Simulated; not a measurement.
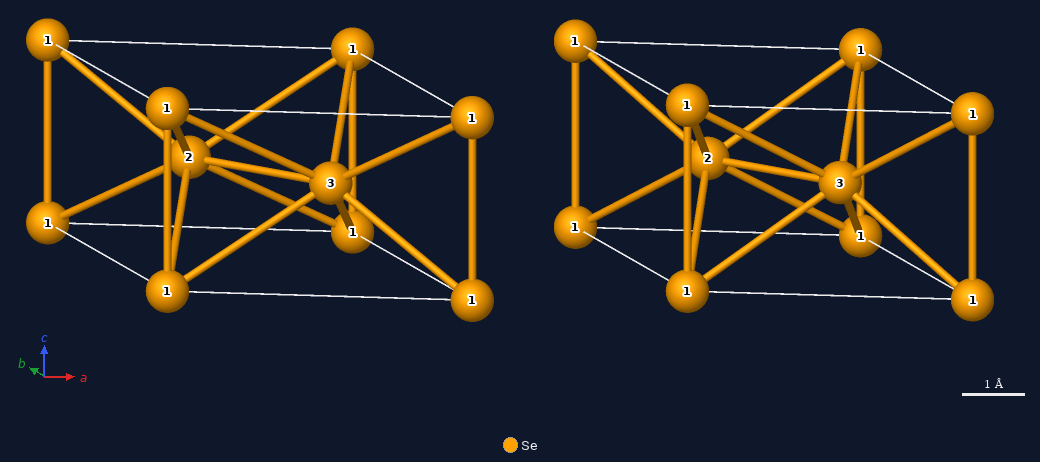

Two geometries of crystalline Se (a generated structure, set up in P6/mmm), drawn at one scale. One is the start of a relaxation, the other its converged end. Style: ball-and-stick. Shown: the cell of the calculation, slightly off an axis.

Theory: DFT, LDA (PW92), plane waves (420 eV) with PAW, scalar-relativistic. Set-up: plane-wave cutoff 420 eV; k-point mesh 7 × 7 × 10; occupations fermi dirac; smearing width 0.1 eV; no spin polarisation; cell and atoms relaxed; force threshold 0.01 eV/Å; at most 60 steps.

### Which geometry has the lower energy?

The right one is the relaxed one. Phase: omega (AlB2-type). The atoms keep their places relative to the cell (all moves are under 0.005 Å). The drawn cell changes as follows: a = b 4.976 → 4.654 Å (−6.5 %), c 3.051 → 3.105 Å (+1.8 %); the volume changes by −11.0 %. Some distances before and after: Se2–Se3 2.873 → 2.687 Å, Se1–Se2 3.253 → 3.103 Å, Se1–Se1 3.051 → 3.105 Å. The space group stays P6/mmm (No. 191). After 9 accepted moves (10 points after the start) the energy has fallen by 82.1 meV per atom. All forces vanish by symmetry, so only the cell relaxes. The pressure goes from −8.30 to −0.01 GPa. The SCF was repeated once at an unchanged geometry on a basis and grid sized afresh for the cell, which shifted the energy by 0.5 meV per atom at most. The program noted that a PAW file was made for another functional than the run's.

The run behind this (3 atoms in its input) needed 24 s on 2 threads of AMD EPYC 7R43 (Zen 3). Command: `dft run input.yaml --threads 2 --pin off --max-ram 5120MiB --backend cpu --events-out ev --progress --plain --runs-dir out`. The host was shared, and the program was a development build.
